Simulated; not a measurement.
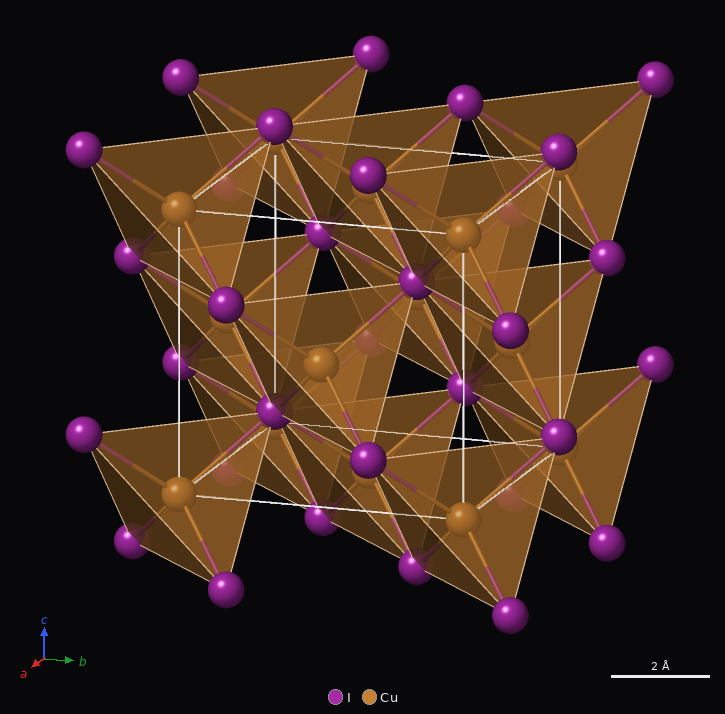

The crystal in a polyhedral representation, seen slightly off an axis. Atoms at the boundary of the drawn cell (a repeat of the simulation cell) (the box) are drawn once for each face, edge or corner they touch. Some atoms of the next cells are drawn as well.

CuI, a = 6.024 Å, b = 6.145 Å, c = 6.024 Å, α = 90.00°, β = 90.00°, γ = 90.00°. Strictly the space group is I-4m2 (No. 119, within 0.01 Å). It is a distorted form of a face-centred cubic structure, space group F-43m (No. 216) within 0.25 Å: zinc blende (sphalerite type). The structure comes from a structure type filled with these elements by a generator (whether the compound takes this form wasn't checked). The cell was then strained or its atoms displaced on purpose. It was run through an electronic-structure code as a DFT input.

This one geometry was computed with an electronic-structure code (DFT, plane waves, PAW) at three levels of theory: HSE06, r2SCAN and PBE. It was relaxed with r2SCAN and then strained.

How does the band gap change with the level of theory?

Answer. PBE: a gap of 1.11 eV, direct; r2SCAN: a gap of 1.60 eV, direct; HSE06: a gap of 2.62 eV, direct.

Collect the results in a table.

Answer.
| level | cutoff (eV) | k-mesh of the run's cell | gap (eV) | pressure (GPa) |
| --- | --- | --- | --- | --- |
| HSE06 | 420 | 6×6×6 | 2.62 | 0.6 |
| r2SCAN | 500 | 8×8×8 | 1.60 | -0.9 |
| PBE | 420 | 8×8×8 | 1.11 | 0.3 |

Gaps are taken on the k-mesh, the band path or extra points of each run.

Wall time of the runs with 2 atoms in the input: PBE single point, 2 s; r2SCAN single point, 4.8 s; HSE06 single point, 57 s. They ran on 4 threads of AMD EPYC 7R43 (Zen 3). Launch command: `dft run input.yaml --threads 4 --pin off --max-ram 4608MiB --backend cpu --events-out ev --progress --plain --runs-dir out`. Each time covers all that its run computed. The hosts were shared, and the program was a development build.
